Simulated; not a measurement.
## Mo: a changed input and its effect

System: Mo (Im-3m, 1 atom in the cell).
Method of the first run: DFT HSE06, scalar-relativistic, plane waves, PAW, no spin polarisation.

Text and figures count atoms from 1; the logs count them from 0 in places.

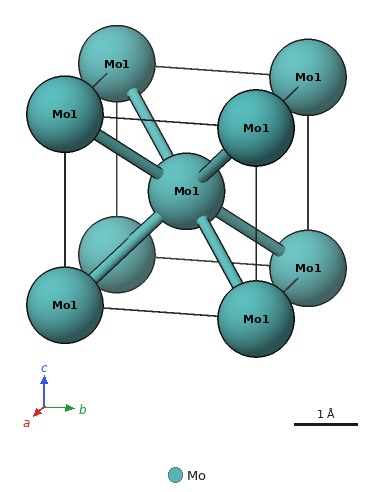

The input geometry (ball-and-stick view of the cell 2 times as large as that of the calculation, set on its symmetry axes, seen slightly off an axis; atoms are numbered from 1 in the order of the input). Near neighbours in the crystal (not all of them lie inside the picture): Mo has 8 Mo at 2.74 Å.

**Input file, the first run**
```yaml
crystal:
  lattice:
    - [-1.5816278571, 1.5816278571, 1.5816278571]
    - [1.5816278571, -1.5816278571, 1.5816278571]
    - [1.5816278571, 1.5816278571, -1.5816278571]
  atoms:
    - { symbol: Mo, position: [0.0, 0.0, 0.0] }
basis:
  ecutwfc: 600
  ecutrho_ratio: 5
kpoints:
  mp_grid: { grid: [10, 10, 10] }
hamiltonian:
  xc: hse06
scf:
  occupations: { method: gaussian, width: 0.05 }
output:
  forces: true
  stress: true
  eigenvalues: true
```

Hardware: 4 threads of an x86-64 CPU, shared host.

**Output, shortened to warnings, some set-up lines, iterations and results (the first run)**
```
Warning: output.stress: scf.convergence.dr2_threshold = 1e-7 eV (the SCF's general default) is looser than the 1e-10 eV advised for a printed stress (1e-10 eV for each atom of the cell: 1). What an SCF threshold leaves in a stress goes as its square root, and in the free energy as the threshold itself, and one threshold admits the most on a small cell: of the crystals measured, under no hybrid …
Warning: output.stress: scf.exx.energy_threshold = 1e-6 eV is looser than the 1e-8 eV advised for a stress under a hybrid functional (1e-8 eV for each atom of the cell: 1). Every SCF of the exchange loop can meet its threshold on dr2 while the loop round them stops early: no threshold on dr2 bounds what that leaves in the stress. Set scf.exx.energy_threshold to 1e-8 eV or tighter. The threshold …
Basis set: ecut = 600 eV, 531 PW (Γ), exchange–correlation on 50×50×50 points (8 copies of the dense FFT grid, shifted against one another)
Symmetry: 48 space group operations
k-points: 47 of 1000
Initial density: superposition of atomic densities (neutral atoms: chi_scale 0, normalization atom), corrected by the library's trained network
[...]
SCF iter   1: F=—  HF=-4956.006854 eV  |F-HF|=—  |Δ(HF+E_count)|=         —  Δρ=2.99e-3  dr2=4.62e-4  ethr=1.77e-3  ⟨swp⟩=6.7  Hψ=2025  notcnv=0
SCF iter   2: F=—  HF=-4956.007026 eV  |F-HF|=—  |Δ(HF+E_count)|=   1.72e-4  Δρ=1.40e-3  dr2=9.91e-5  ethr=3.30e-6  ⟨swp⟩=3.1  Hψ=1143  notcnv=0  defer=1
SCF iter   3: F=—  HF=-4956.007072 eV  |F-HF|=—  |Δ(HF+E_count)|=   4.61e-5  Δρ=2.71e-4  dr2=8.28e-6  ethr=5.80e-8  ⟨swp⟩=2.0  Hψ=1706  notcnv=0
SCF iter   4: F=—  HF=-4956.007070 eV  |F-HF|=—  |Δ(HF+E_count)|=   2.19e-6  Δρ=2.86e-5  dr2=4.79e-8  ethr=5.80e-8  ⟨swp⟩=3.0  Hψ=980  notcnv=0
SCF iter   5: F=—  HF=-4956.007070 eV  |F-HF|=—  |Δ(HF+E_count)|=   2.38e-8  Δρ=7.89e-6  dr2=3.82e-9  ethr=3.42e-10  ⟨swp⟩=3.0  Hψ=1187  notcnv=0
[... 9 lines ...]
SCF 2 stopped early in 7 iterations: F = -4957.895036 eV  dr2 = 7.20e-6
SCF iter   1: F=—  HF=-4957.895021 eV  |F-HF|=—  |Δ(HF+E_count)|=         —  Δρ=9.60e-5  dr2=7.42e-7  ethr=8.49e-7  ⟨swp⟩=2.4  Hψ=1057  notcnv=0
SCF iter   2: F=—  HF=-4957.895022 eV  |F-HF|=—  |Δ(HF+E_count)|=   1.21e-6  Δρ=5.52e-5  dr2=3.47e-7  ethr=3.15e-9  ⟨swp⟩=3.1  Hψ=1166  notcnv=0
SCF iter   3: F=-4957.895022 eV  HF=-4957.895022 eV  |F-HF|=1.10e-9  |Δ(HF+E_count)|=   1.20e-8  Δρ=1.23e-5  dr2=7.79e-9  ethr=2.12e-9  ⟨swp⟩=3.0  Hψ=1176  notcnv=0
SCF 3 converged in 3 iterations: F = -4957.895022 eV  dr2 = 7.79e-9
  Residual-converged pass: ⟨swp⟩=3.0  Hψ=1115  notcnv=0  max |occ|·‖R‖ = 2.4e-6 eV (tolerance 2.4e-6 eV)  dr2=7.81e-9  dr2_onsite=2.53e-9  max |Δocc| = 2.2e-11
hybrid outer 2: dexx = +1.689e-6 eV, tail = 2.51e-8 eV, Δε = 3.11e-3 eV (about 1.13e-4 eV left of the loop's levels)
hybrid SCF converged: 2 outer / 10 inner (+6 warm-up), last move |dexx| = 1.69e-6 eV, tail = 2.51e-8 eV
Stability not checked: this state was not tested for a lower state beside it, because the functional holds exact exchange (a hybrid, or Hartree-Fock), whose exchange loop this test does not read (fock_operator; see scf.lower_state_search)
Free energy (F): -4957.895022 eV
Frozen-core exchange: fock
Harris-Foulkes:  -4957.895022 eV  (|F-HF|=1.10e-9)
Internal energy: -4957.893323 eV  (E = F + TS)
E sigma→0 (E₀):  -4957.894173 eV
Entropy (-TS):   -0.001699 eV (-1.699 meV/atom)
Fermi energy:    20.735067 eV
--- Per-component energies (eV) ---
  E_band       = -88.516172
  E_kinetic    = 439.111520
  E_local      = -785.887322  (includes V_loc(G=0)·N_el)
  E_nonlocal   = 140.415074
  E_hartree    = 257.996099
  E_xc         = -146.919284
  E_vxc        = -181.733693  (∫ρ·V_xc dr)
  E_exx        = -41.626834  (= α·E_x^exact, valence–valence)
  E_paw        = -3197.038854  (= ΣΔE_a)
  E_vpaw       = -133.161404  (= ΣTr[D̂ρ^β])
  E_aug_tail   = -0.000004  (compensation charges beyond the density's cutoff)
  E_ewald      = -1623.504474
  E_core_change = -0.439245  (= ΣΔE_core)
  E_smearing   = -0.001699  (= −TS)
  E_closure    = -0.000000  (closes the sum)
  Σ components = -4957.895022   (vs F -4957.895022, Δ=0.00e0)
--- Forces (eV/Å), atoms counted from 1 ---
  atom   1  Mo    -0.00000000    -0.00000000     0.00000000
  max |Σ_I F_I| component: 2.05e-31 eV/Å
--- Stress (GPa, compression-positive) ---
       -6.798628       0.000000      -0.000000
        0.000000      -6.798628      -0.000000
        0.000000      -0.000000      -6.798628
  P = ⅓ Tr σ = -6.7986 GPa (-67.986 kbar)
```

The input of the second run differs as follows (lines with − go, lines with + come):
```diff
-  mp_grid: { grid: [10, 10, 10] }
+  mp_grid: { grid: [8, 8, 8] }
-  xc: hse06
+  xc: pbe
```

What does this change do to the results?

The total energies belong to different methods, so their difference says nothing on which is more stable or more accurate. The pressure goes from −6.80 to 0.00 GPa. The functional changes from HSE06 to PBE. The SCF takes 6 iterations against 16. The irreducible k-points go from 47 to 29.

**Output, shortened to warnings, some set-up lines, iterations and results (the second run)**
```
Basis set: ecut = 600 eV, 531 PW (Γ), exchange–correlation on 50×50×50 points (8 copies of the dense FFT grid, shifted against one another)
Symmetry: 48 space group operations
k-points: 29 of 512
Initial density: superposition of atomic densities (neutral atoms: chi_scale 0, normalization atom), corrected by the library's trained network
[...]
SCF iter   1: F=—  HF=-4956.001376 eV  |F-HF|=—  |Δ(HF+E_count)|=         —  Δρ=2.93e-3  dr2=9.32e-4  ethr=1.77e-3  ⟨swp⟩=5.1  Hψ=1940  notcnv=0
SCF iter   2: F=—  HF=-4956.001268 eV  |F-HF|=—  |Δ(HF+E_count)|=   1.08e-4  Δρ=1.39e-3  dr2=1.25e-4  ethr=6.65e-6  ⟨swp⟩=2.4  Hψ=733  notcnv=0
SCF iter   3: F=—  HF=-4956.001276 eV  |F-HF|=—  |Δ(HF+E_count)|=   7.79e-6  Δρ=3.52e-4  dr2=1.12e-5  ethr=8.91e-7  ⟨swp⟩=1.6  Hψ=392  notcnv=0
SCF iter   4: F=—  HF=-4956.001277 eV  |F-HF|=—  |Δ(HF+E_count)|=   8.77e-7  Δρ=4.52e-5  dr2=7.53e-8  ethr=7.97e-8  ⟨swp⟩=2.2  Hψ=409  notcnv=0
SCF iter   5: F=-4956.001277 eV  HF=-4956.001277 eV  |F-HF|=3.36e-9  |Δ(HF+E_count)|=   1.48e-8  Δρ=1.21e-5  dr2=6.62e-9  ethr=5.38e-10  ⟨swp⟩=2.7  Hψ=521  notcnv=0
SCF iter   6: F=-4956.001277 eV  HF=-4956.001277 eV  |F-HF|=1.06e-10  |Δ(HF+E_count)|=   2.09e-9  Δρ=3.27e-6  dr2=3.72e-10  ethr=4.73e-11  ⟨swp⟩=1.4  Hψ=1008  notcnv=0
SCF 1 converged in 6 iterations: F = -4956.001277 eV  dr2 = 3.72e-10
SCF converged after 6 iterations
Free energy (F): -4956.001277 eV
Harris-Foulkes:  -4956.001277 eV  (|F-HF|=1.06e-10)
Internal energy: -4955.999941 eV  (E = F + TS)
E sigma→0 (E₀):  -4956.000609 eV
Entropy (-TS):   -0.001336 eV (-1.336 meV/atom)
Fermi energy:    20.673362 eV
--- Per-component energies (eV) ---
  E_band       = -59.008419
  E_kinetic    = 440.511743
  E_local      = -792.467153  (includes V_loc(G=0)·N_el)
  E_nonlocal   = 142.433189
  E_hartree    = 261.625594
  E_xc         = -183.458664
  E_vxc        = -228.966235  (∫ρ·V_xc dr)
  E_paw        = -3201.140172  (= ΣΔE_a)
  E_vpaw       = -143.771007  (= ΣTr[D̂ρ^β])
  E_aug_tail   = -0.000004  (compensation charges beyond the density's cutoff)
  E_ewald      = -1623.504474
  E_smearing   = -0.001336  (= −TS)
  E_closure    = 0.000000  (closes the sum)
  Σ components = -4956.001277   (vs F -4956.001277, Δ=0.00e0)
--- Forces (eV/Å), atoms counted from 1 ---
  atom   1  Mo    -0.00000000     0.00000000    -0.00000000
  max |Σ_I F_I| component: 8.99e-33 eV/Å
--- Stress (GPa, compression-positive) ---
       -0.001423       0.000000      -0.000000
       -0.000000      -0.001423      -0.000000
        0.000000       0.000000      -0.001423
  P = ⅓ Tr σ = -0.0014 GPa (-0.014 kbar)
```

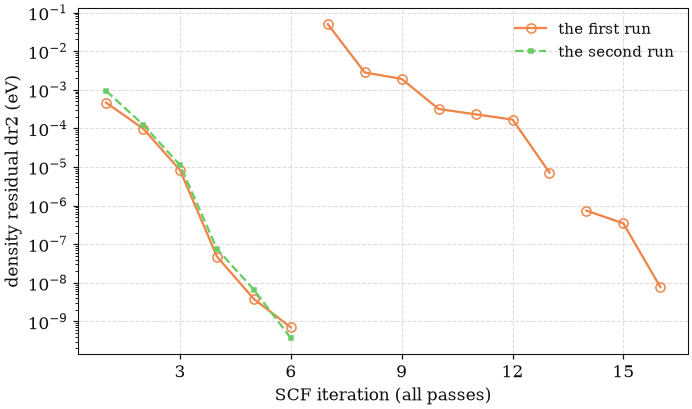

Convergence of the two runs: density residual dr2 against the SCF iteration. A break in a curve parts two SCF passes. The first run takes 16 iterations in all, and the second run takes 6.

**The two runs side by side**

```tsv
quantity	the first run	the second run
outcome	converged	converged
free energy per atom (eV)	−4957.8950	−4956.0013
energy per atom, smearing taken to zero (eV)	−4957.8942	−4956.0006
gap on the mesh (eV)	0.00	0.00
pressure (GPa)	−6.80	0.00
largest force (eV/Å)	0.000	0.000
SCF iterations	16	6
irreducible k-points	47	29
plane waves at Γ	531	531
```

For the first run: Warnings: the exchange loop's threshold is looser than advised for the stress; the SCF threshold is looser than advised for the printed stress. The cell is under a tension of 6.8 GPa at this level, so it is not at its volume of zero pressure.

Wall-clock times: PBE single point, 0.26 s; HSE06 single point, 12 s. They ran on 4 threads (processor not recorded). This isn't a like-for-like benchmark. The program was a development build.
